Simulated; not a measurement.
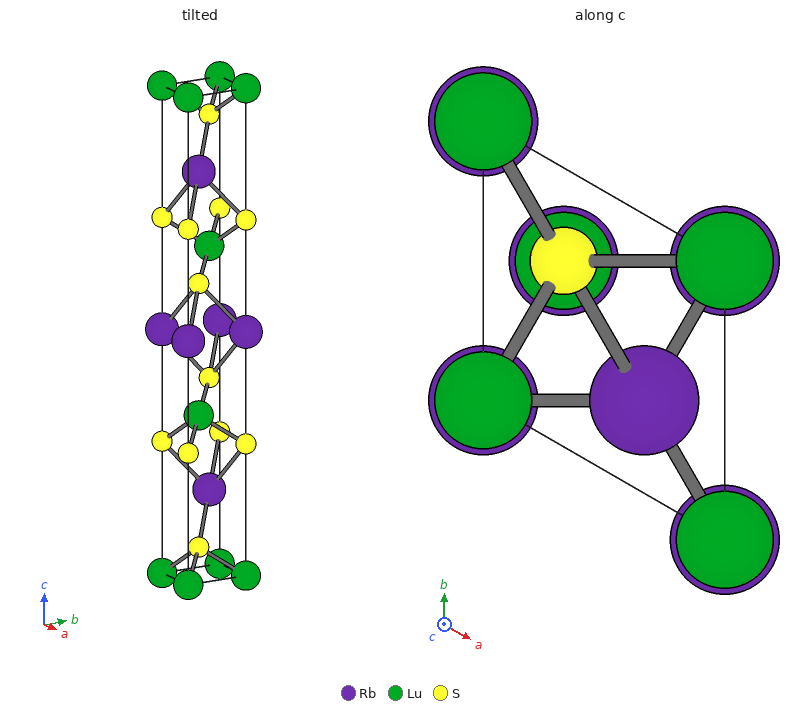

Drawn in the ball-and-stick manner and seen slightly off an axis and along the c axis. One conventional unit cell is framed, with atoms on its boundary repeated.

RbLuS2, space group R-3m (No. 166), a = 4.001 Å, b = 4.001 Å, c = 22.987 Å, α = 90.00°, β = 90.00°, γ = 120.00°. Provenance: a structure type known for this compound. Earlier steps of the study, as a rule a relaxation of our own, may have changed the cell and positions, so they can lie some per cent off the listed ones. It went into a calculation with the program.

This one geometry was computed with an electronic-structure code (DFT, plane waves, PAW) at five levels of theory: LDA, PBEsol, r2SCAN, PBE with spin-orbit coupling and PBE.

Q: Which level gives the highest pressure at this volume, and what does that say about its equilibrium volume?

A: Highest: PBE with spin-orbit coupling (-0.1 GPa) and PBE (0.0 GPa), which points to the largest equilibrium volume. Lowest, with the smallest volume: LDA (-4.4 GPa). Levels within 0.5 GPa of each other can't be told apart.

Q: How does the band gap change with the level of theory?

A: LDA: a gap of 2.10 eV on the k-mesh; PBEsol: a gap of 2.21 eV on the k-mesh; PBE with spin-orbit coupling: a gap of 2.27 eV on the k-mesh; PBE: a gap of 2.33 eV, indirect; r2SCAN: a gap of 2.72 eV on the k-mesh.

Q: Collect the results in a table.

A:
| level | cutoff (eV) | k-mesh of the run's cell | gap (eV) | pressure (GPa) |
| --- | --- | --- | --- | --- |
| LDA | 420 | 10×10×10 | 2.10 | -4.4 |
| PBEsol | 420 | 10×10×10 | 2.21 | -2.4 |
| r2SCAN | 500 | 10×10×10 | 2.72 | -0.9 |
| PBE with spin-orbit coupling | 420 | 10×10×10 | 2.27 | -0.1 |
| PBE | 420 | 10×10×10 | 2.33 | 0.0 |

Gaps are taken on the k-mesh or band path of each run.

Wall-clock times with 4 atoms in the input: LDA single point, 8.4 s; PBEsol single point, 8.5 s; r2SCAN single point, 20 s; PBE single point, 48 s; PBE single point with spin-orbit coupling, 59 s. They ran on 2 threads of Intel Xeon Platinum 8375C (Ice Lake). Launch command: `dft run input.yaml --threads 2 --pin off --max-ram 2662MiB --backend cpu --events-out ev --progress --plain --runs-dir out`. The times give a sense of scale, and aren't a controlled comparison. The hosts were shared, and the program was a development build.
